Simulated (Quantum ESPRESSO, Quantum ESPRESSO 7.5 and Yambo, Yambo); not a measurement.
## Sb (buckled honeycomb monolayer): Bethe-Salpeter spectra with Yambo

Aim: follow the lowest exciton of Sb (buckled honeycomb monolayer) as the mesh is refined.

Program: Quantum ESPRESSO 7.5 and Yambo 5.3.0. Level of theory: PBE and many-body steps on it, plane waves. Results are calculated unless marked as measured.

### 1. The structure

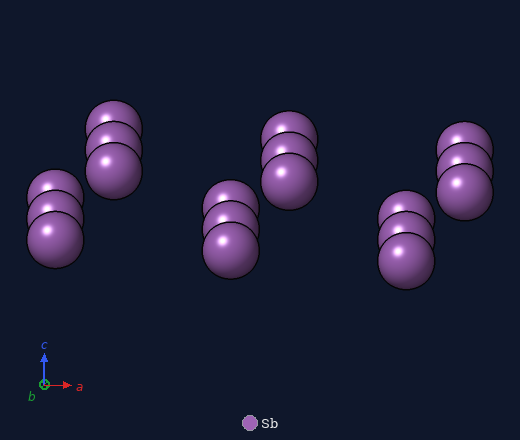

Start, viewed nearly edge on; antimony purple. 3×3×1 cells are drawn.

The cell holds 2 atoms: 2 Sb. Its edges and angles: a = 4.136 Å, b = 4.136 Å, c = 14.000 Å, α = 90.0°, β = 90.0°, γ = 120.0°. Vacuum lies along c.

As a file:

```cif
data_structure
_symmetry_space_group_name_H-M 'P 1'
_symmetry_Int_Tables_number 1
_cell_length_a 4.1362
_cell_length_b 4.1362
_cell_length_c 14.0000
_cell_angle_alpha 90.000
_cell_angle_beta 90.000
_cell_angle_gamma 120.000
_cell_volume 207.42
loop_
_atom_site_label
_atom_site_type_symbol
_atom_site_fract_x
_atom_site_fract_y
_atom_site_fract_z
_atom_site_occupancy
Sb1 Sb 0.33333 0.66667 0.44177 1
Sb2 Sb 0.66667 0.33333 0.55823 1
```

The structure was relaxed with PBE. The runs that relaxed it are not among those shown. Spin-orbit coupling is left out unless a step names it.

### 2. Empty states on the mesh, 6×6×1 mesh, 120 bands

This step: Quantum ESPRESSO 7.5; DFT, PBE, plane waves, norm-conserving pseudopotentials.

The sums over transitions need many empty states on a uniform mesh; this step solves for them.

Contents of pw.in:

```
&control
  calculation = 'nscf'
  prefix = 'x'
  outdir = 'o'
  pseudo_dir = 'pseudo'
/
&system
  ibrav = 0
  nat = 2
  ntyp = 1
  ecutwfc = 88.0
  nbnd = 120
  force_symmorphic = .true.
/
&electrons
  conv_thr = 1e-9
  electron_maxstep = 80
  diago_full_acc = .true.
  diago_thr_init = 5e-6
/
ATOMIC_SPECIES
  Sb 121.76 Sb.upf
CELL_PARAMETERS angstrom
  4.1361780822 -0.0000000001 0.0000000000
  -2.0680890411 3.5820352938 0.0000000000
  0.0000000000 0.0000000000 14.0000000000
ATOMIC_POSITIONS crystal
  Sb 0.3333333333 0.6666666667 0.4417690704
  Sb 0.6666666667 0.3333333333 0.5582309296
K_POINTS automatic
  6 6 1 0 0 0
```

The run is started by

```sh
$ OMP_NUM_THREADS=1 mpirun -n 8 pw.x -nk 4 -in pw.in > pw.out
```

Output:

```text
Program PWSCF v.7.5 starts

     This program is part of the open-source Quantum ESPRESSO suite
     for quantum simulation of materials; please cite
         "P. Giannozzi et al., J. Phys.:Condens. Matter 21 395502 (2009);
         "P. Giannozzi et al., J. Phys.:Condens. Matter 29 465901 (2017);
         "P. Giannozzi et al., J. Chem. Phys. 152 154105 (2020);
     in publications or presentations arising from this work. More details at

     Atomic positions and unit cell read from directory:
     o/x.save/

     Message from routine setup:
[...]
-143.8393-143.8389 -96.8109 -96.8100 -96.8075 -96.8065 -96.7637 -96.7616
[...]
[... 3 further rows ...]
    31.2304  31.6224  31.6793  31.8460  32.3269  32.6627  32.7705  32.8115
    33.3553  33.6749  33.9115  34.2591  34.3915  34.8215  35.1940  35.4289

          k =-0.0000-0.5774 0.0000 ( 19516 PWs)   bands (ev):

     [... further k-points ...]

     highest occupied, lowest unoccupied level (ev):    -0.1418    1.1990

     XML data file, pseudopotentials, collected wavefunctions

=------------------------------------------------------------------------------=
   JOB DONE.
=------------------------------------------------------------------------------=
```

Elapsed: 12 s, on 8 MPI ranks of Intel Xeon 6975P-C (Granite Rapids), shared host; peak memory 1.3 GiB; 95 s of CPU time.

Numbers from this step:

| Item | Value |
| --- | --- |
| gap | 1.341 eV |
| k of the valence top | 0, 0, 0 |
| k of the conduction bottom | 0, 0.3333, 0 |
| least direct gap | 1.566 eV |
| k points computed | 7 |
| lowest point of the top converged band, above the valence top | 34.24 eV |

On this mesh the gap is 1.341 eV.

The density comes from a self-consistent run that is not shown.

### 3. Conversion and set-up

This step: Yambo 5.3.0; conversion and set-up on PBE, plane waves, norm-conserving pseudopotentials.

The states are converted to the many-body program's format and the q mesh is built.

The run is started by

```sh
$ (cd o/x.save; p2y > p2y.log; mv SAVE ../..); yambo > setup.log
```

Output:

```text
 Yambo, version 5.3.0

 [02] CORE Variables Setup
 =========================

  [02.01] Unit cells
  ==================

  Cell kind             :  HCP
  Atoms in the cell     :  Sb
  number of Sb atoms    :  2

  List of atomic masses
  Mass of Sb    :  121.7600

  List of atomic coordinates    : [cc]
  Sb1       : -0.39081E-09   4.5127       11.688      order 1
  Sb2       :   3.90812   2.25636  14.76865  order 2

  Alat factors          :   7.81624   6.76907  26.45617 [a.u.]
  Direct lattice volume :   1399.76    [a.u.]
  Direct lattice vectors:  A[ 1 ]  A[ 2 ]  A[ 3 ]
[...]
BZ  Q-points                                      :   36

 K/Q-points units:
 rlu = crystal or reduced units; cc = cartesian coordinates; iku = interal k-units

 Q [1]          [rlu]:  0.000000  0.000000  0.000000
 Q [2]          [rlu]:  0.51194E-17  0.16667       0.0000
 Q [3]          [rlu]:  0.10239E-16  0.33333       0.0000
 Q [4]          [rlu]: -0.15358E-16 -0.50000       0.0000
 Q [5]          [rlu]:  0.166667  0.166667  0.000000
 Q [6]          [rlu]:  0.166667  0.333333  0.000000
 Q [7]          [rlu]:  0.333333  0.333333  0.000000

  [03.01] X indexes
  =================

   [03.01.01] Sigma indexes
   ========================

 [06] Game Over & Game summary
```

### 4. Screening and self-energy, 6×6×1 mesh, 120 bands, screening to 108.8 eV

G0W0 replaces the xc potential by the self-energy, built once from these orbitals. Only a window of levels is corrected, while the sums run over the empty bands that the input names.

This step: G0W0 on PBE, plane waves, norm-conserving pseudopotentials.

Contents of gw1.in:

```
HF_and_locXC
gw0
dyson
ppa
em1d
rim_cut
rim_w
RandQpts= 3000000
RandGvec= 100 RL
CUTGeo= "slab z"
RandGvecW= 9 RL
EXXRLvcs= 88 Ry
VXCRLvcs= 352 Ry
Chimod= "HARTREE"
% BndsRnXp
 1 | 120 |
%
NGsBlkXp= 8 Ry
% LongDrXp
 1 | 1 | 0 |
%
% GbndRnge
 1 | 120 |
%
DysSolver= "n"
ExtendOut
PPAPntXp= 27.21138 eV
% QPkrange
 1 | 1 | 22 | 25 |
 3 | 3 | 22 | 25 |
%
```

The run is started by

```sh
$ OMP_NUM_THREADS=2 mpirun -n 4 yambo -F gw1.in -J gw1 -C gw1 > gw1.log
```

Output:

```text
 Yambo, version 5.3.0

 [02] CORE Variables Setup
 =========================

  [... cell, symmetries and grids as in the set-up ...]

  [02.05] Energies & Occupations
  ==============================

  [X] === General ===
  [X] Electronic Temperature                        :  0.000000  0.000000 [eV K]
  [X] Bosonic    Temperature                        :  0.000000  0.000000 [eV K]
  [X] Finite Temperature mode                       : no
  [X] El. density                                   :  0.22177E+24 [cm-3]
[...]
QP @ state[ 1 ] b range                          :  22  25
  QP @ state[ 2 ] K range                          :  3  3
  QP @ state[ 2 ] b range                          :  22  25
  GF energies kind                                 : Perdew, Burke & Ernzerhof(X)+Perdew, Burke & Ernzerhof(C)
  GF WF`s kind                                     : Perdew, Burke & Ernzerhof(X)+Perdew, Burke & Ernzerhof(C)
  Xs energies kind                                 : Perdew, Burke & Ernzerhof(X)+Perdew, Burke & Ernzerhof(C)
  Xs WF`s kind                                     : Perdew, Burke & Ernzerhof(X)+Perdew, Burke & Ernzerhof(C)

 [14] Game Over & Game summary
```

This step gave:

| Quantity | Value |
| --- | --- |
| G0W0 gap on the points computed | 2.130 eV |
| starting gap on the mesh | 1.341 eV |
| k of the valence top | 0, 0, 0 |
| k of the conduction bottom | 0, 0.3333, 0 |
| least direct G0W0 gap on the computed points | 2.599 eV |

The gap on the mesh goes from 1.34 eV to 2.13 eV, a correction of +0.79 eV.

The gap opens by 0.789 eV; the next steps shift the empty bands rigidly by 1.032 eV, the correction at the start's least direct gap. The exciton steps add spin-orbit coupling, which this shift does not hold.

### 5. Empty states on the mesh, 6×6×1 mesh, 94 bands

This step: Quantum ESPRESSO 7.5; DFT, PBE with spin-orbit coupling, plane waves, norm-conserving pseudopotentials.

Changes to pw.in since step 2:

```diff
@@ -11,4 +11,6 @@
   ecutwfc = 88.0
-  nbnd = 120
+  nbnd = 94
   force_symmorphic = .true.
+  noncolin = .true.
+  lspinorb = .true.
 /
```

The run is started by

```sh
$ OMP_NUM_THREADS=1 mpirun -n 8 pw.x -nk 4 -in pw.in > pw.out
```

Output:

```text
[banner, memory and clock lines left out]
Program PWSCF v.7.5 starts

     Atomic positions and unit cell read from directory:
     o/x.save/

     Message from routine setup:
     using ibrav=0 with symmetry is DISCOURAGED, use correct ibrav instead

     bravais-lattice index     =            0
     lattice parameter (alat)  =       7.8162  a.u.
     unit-cell volume          =    1399.7605 (a.u.)^3
     number of atoms/cell      =            2
     number of atomic types    =            1
     number of electrons       =        46.00
[...]
13.9863  13.9863  14.4954  14.4954  14.7326  14.7327

          k = 0.0000 0.3849 0.0000 ( 19518 PWs)   bands (ev):

  -143.6891-143.6891-143.6887-143.6887-102.6420-102.6420-102.6404-102.6404
[...]
10.6011  10.6011  10.6498  10.6498  12.1509  12.1509  12.5492  12.5492
    12.8771  12.8771  12.9374  12.9374  13.4289  13.4289  13.6272  13.6272
    13.7396  13.7396  13.7969  13.7969  14.1217  14.1217

          k =-0.0000-0.5774 0.0000 ( 19516 PWs)   bands (ev):

     [... further k-points ...]

     highest occupied, lowest unoccupied level (ev):     0.1295    1.1981

     XML data file, pseudopotentials, collected wavefunctions
```

Elapsed: 14 s, on 8 MPI ranks; peak memory 1.9 GiB; 1.9 min of CPU time.

Numbers from this step:

- gap: 1.069 eV
- k of the valence top: 0, 0, 0
- k of the conduction bottom: 0, 0.3333, 0
- least direct gap: 1.239 eV
- k points computed: 7
- lowest point of the top converged band, above the valence top: 13.99 eV

On this mesh the gap is 1.069 eV.

The density comes from a self-consistent run that is not shown, made with spin-orbit coupling and fully relativistic files.

### 6. Conversion and set-up

This step: Yambo 5.3.0; conversion and set-up on PBE with spin-orbit coupling, plane waves, norm-conserving pseudopotentials.

The run is started by

```sh
$ (cd o/x.save; p2y > p2y.log; mv SAVE ../..); yambo > setup.log
```

Output:

```text
 Yambo, version 5.3.0

 [02] CORE Variables Setup
 =========================

  [02.01] Unit cells
  ==================

  Cell kind             :  HCP
  Atoms in the cell     :  Sb
  number of Sb atoms    :  2

  List of atomic masses
  Mass of Sb    :  121.7600

  List of atomic coordinates    : [cc]
  Sb1       : -0.39081E-09   4.5127       11.688      order 1
  Sb2       :   3.90812   2.25636  14.76865  order 2

  Alat factors          :   7.81624   6.76907  26.45617 [a.u.]
  Direct lattice volume :   1399.76    [a.u.]
  Direct lattice vectors:  A[ 1 ]  A[ 2 ]  A[ 3 ]
[...]
BZ  Q-points                                      :   36

 K/Q-points units:
 rlu = crystal or reduced units; cc = cartesian coordinates; iku = interal k-units

 Q [1]          [rlu]:  0.000000  0.000000  0.000000
 Q [2]          [rlu]:  0.51194E-17  0.16667       0.0000
 Q [3]          [rlu]:  0.10239E-16  0.33333       0.0000
 Q [4]          [rlu]: -0.15358E-16 -0.50000       0.0000
 Q [5]          [rlu]:  0.166667  0.166667  0.000000
 Q [6]          [rlu]:  0.166667  0.333333  0.000000
 Q [7]          [rlu]:  0.333333  0.333333  0.000000

  [03.01] X indexes
  =================

   [03.01.01] Sigma indexes
   ========================

 [06] Game Over & Game summary
```

[end of part 1 of 4]

[Paths, hosts, dates, memory and timing lines, banners, echoed tables and standing remarks are left out of the program output.]

[Logs are printed without paths, hosts, clocks, repeated set-up lines and the standing remarks that a program may print on its own settings, such as how far it seeks lower states.]

[Runs of the session that timed out or met a known fault of the program may be left out.]

[Hosts, paths, dates, database ids (printed as entryN), source tags and the programs' standing remarks are cut or masked in the printed files.]
